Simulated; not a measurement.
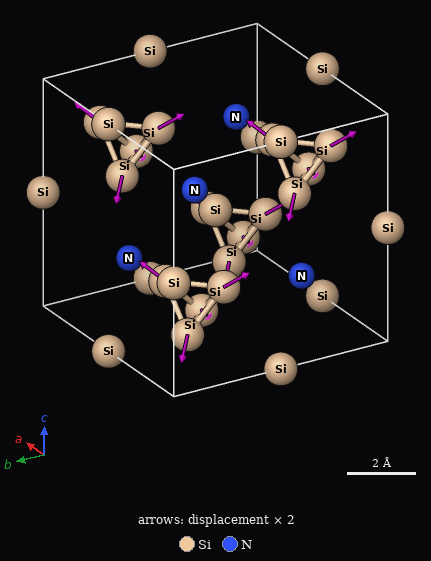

A relaxation of solid Si$_{5}$N (a generated structure, set up in F-43m) (coarse preliminary run). The starting structure is drawn; purple arrows show the displacements (the part carried along by the change of the cell is left out), magnified 2 times.

A ball-and-stick model of the conventional cell (4 times the calculation's cell), seen from a free direction. Lengths and directions refer to the drawn axes.

Computed with DFT PBE, scalar-relativistic, plane waves, PAW.

Input file:
```yaml
crystal:
  lattice:
    - [0.0, 3.68814817, 3.68814817]
    - [3.68814817, 0.0, 3.68814817]
    - [3.68814817, 3.68814817, 0.0]
  atoms:
    - { symbol: Si, position: [0.16540643, 0.16540643, 0.16540643] }
    - { symbol: Si, position: [0.16540643, 0.16540643, 0.50378072] }
    - { symbol: Si, position: [0.16540643, 0.50378072, 0.16540643] }
    - { symbol: Si, position: [0.50378072, 0.16540643, 0.16540643] }
    - { symbol: Si, position: [0.5, 0.5, 0.5] }
    - { symbol: "N", position: [0.75, 0.75, 0.75], spin: 1.0 }
basis:
  ecutwfc: 420
kpoints:
  mp_grid: { grid: [4, 4, 4] }
hamiltonian:
  xc: pbe
scf:
  occupations: { method: gaussian, width: 0.1 }
  lower_state_search: "off"
output:
  forces: true
  stress: true
  eigenvalues: true
  populations: true
magnetization:
  spin_polarized: true
relax:
  adjacent_minimum: "off"
  f_tol: 0.04
  max_steps: 70
  cell: { stress_tol: 0.4 }
```

Command:
```bash
dft run input.yaml --threads 1 --pin off --max-ram 2560MiB --backend cpu --events-out ev --progress --plain --runs-dir out
```

Atoms of which element are displaced furthest, and by how much?

Answer. Silicon: up to 0.50 Å, against 0.00 Å for nitrogen.

What did the optimiser do to the structure, and how much energy did it gain?

Answer. The largest moves relative to the cell, 0.50 Å, are those of Si1, Si2, Si3 and Si4. Si1 goes along [−1 1 −1]. N stays in place. The volume changes by −15.0 %, with a = b = c 7.376 → 6.988 Å (−5.3 %). Near-neighbour distances that change, for instance: Si1–Si2 3.451 → 2.456 Å, Si1–Si2 (another image) 1.765 → 2.485 Å. New near contacts form, among them: Si1–Si2 (3.45 → 2.46 Å), Si1–Si3 (3.45 → 2.46 Å), Si1–Si4 (3.45 → 2.46 Å), Si2–Si3 (3.45 → 2.46 Å). The space group stays F-43m (No. 216). Over 6 accepted moves (7 points after the start) the energy falls by 3617 meV per atom. Largest force component: 21 eV/Å at the start, 0.0084 eV/Å at the end. Pressure: 71.92 GPa at the start and −0.13 GPa at the end. At 1 point the geometry stayed and the basis and grid were re-selected for the new cell (energy shift of 0.9 meV per atom at most each time). The program noted that the starting moments weren't kept. The run may lie on a higher electronic state than the lowest, so the end point isn't shown to be the ground-state structure.

Cost: the PBE cell relaxation behind this (6 atoms in its input) took 67 s of wall time on one thread of Intel Xeon at 2.7 GHz, with a peak memory of 0.37 GiB. The host was shared, and the program was a development build.
